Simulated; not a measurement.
**Fe3Co2: density, localisation and related maps**

```xyz
15
Lattice="4.0233 0.0000 0.0000 -2.0116 3.4842 0.0000 0.0000 0.0000 12.2979" Properties=species:S:1:pos:R:3 pbc="T T T"
Fe    2.0116    1.1614    2.8670
Fe    0.0000    2.3228    6.9663
Fe    0.0000    0.0000   11.0655
Fe    0.0000    2.3228    2.0497
Fe    0.0000    0.0000    6.1489
Fe    2.0116    1.1614   10.2482
Fe    0.0000    0.0000    1.2324
Fe    2.0116    1.1614    5.3316
Fe    0.0000    2.3228    9.4309
Co    2.0116    1.1614    0.4219
Co    0.0000    2.3228    4.5212
Co    0.0000    0.0000    8.6204
Co    0.0000    0.0000    3.6774
Co    2.0116    1.1614    7.7767
Co    0.0000    2.3228   11.8759
```

Space group R-3m; a structure generated by program, which may or may not match a known phase; spin-polarised.

Computed with DFT PBE, scalar-relativistic, plane waves, PAW.

The density is the valence pseudo-density of a PAW calculation; it isn't the true density close to the nuclei.

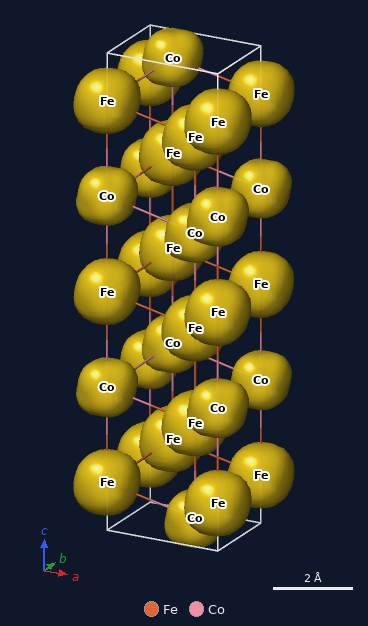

Figure 1. Isosurfaces of the spin density at +0.15 (yellow) and −0.15 e/Å³ (cyan), seen slightly off an axis. Sticks mark near contacts.

Q: Describe the spin distribution.

A: The largest spin moments sit on Fe: +2.6 μB (×6) and +2.5 μB (×3); Co: +1.9 μB (×6) in one cell of 15 atoms: parallel moments (a ferromagnetic arrangement) in this solution. The cell of the calculation (5 atoms) carries 11.3 μB of net spin moment. Only one sign reaches the isovalue.

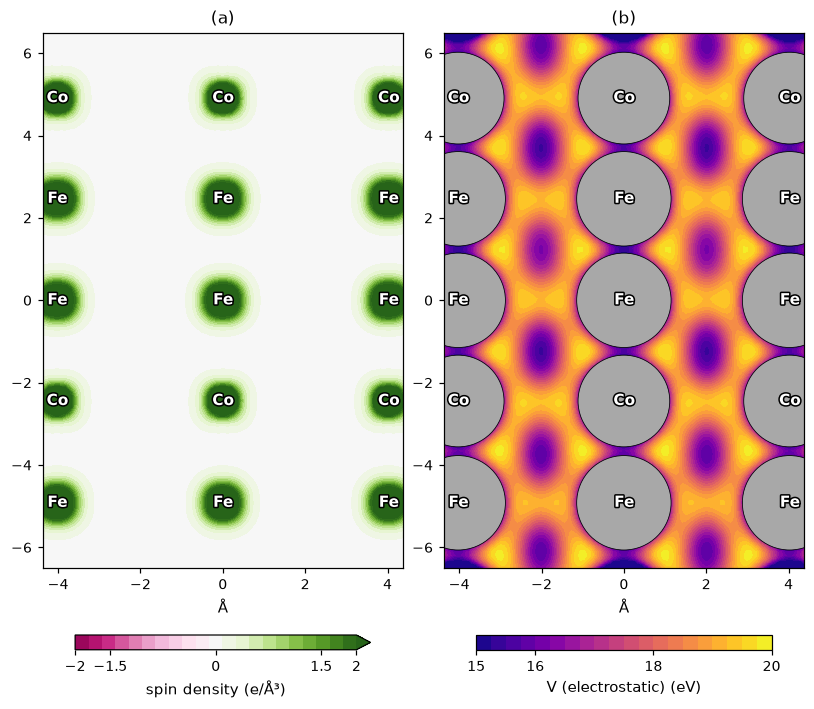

Figure 2. (a) magnetisation density (up minus down); (b) electrostatic potential energy of an electron on the (100) plane of the conventional cell. Grey discs cover the atomic cores in the potential map.

Q: Interpret the plot.

A:
- The plane passes through Fe and Co nuclei.
- Outside the cores the potential energy rises away from the atoms and is highest about 1.5 Å from the nearest atoms; its zero is arbitrary.

Q: Does the calculation make it a metal, or give it a gap?

A: It is gapless in this calculation (a metal or semimetal).

Q: How much charge does the calculation move between the atoms?

A: Electrons move from Fe towards Co. Bader charges: Fe +0.09 and Co −0.14 e.

Run time: the run behind this (5 atoms in its input, 2 SCF iterations) took 1.8 min of wall time on 4 threads of Intel Xeon at 2.5 GHz (Skylake/Cascade Lake), with a peak memory of 1.1 GiB. The command was `dft run input.yaml --threads 4 --pin off --max-ram 8192MiB --backend cpu --events-out ev --progress --plain --runs-dir out`. The host was shared, so the time is rough. The program was a development build.
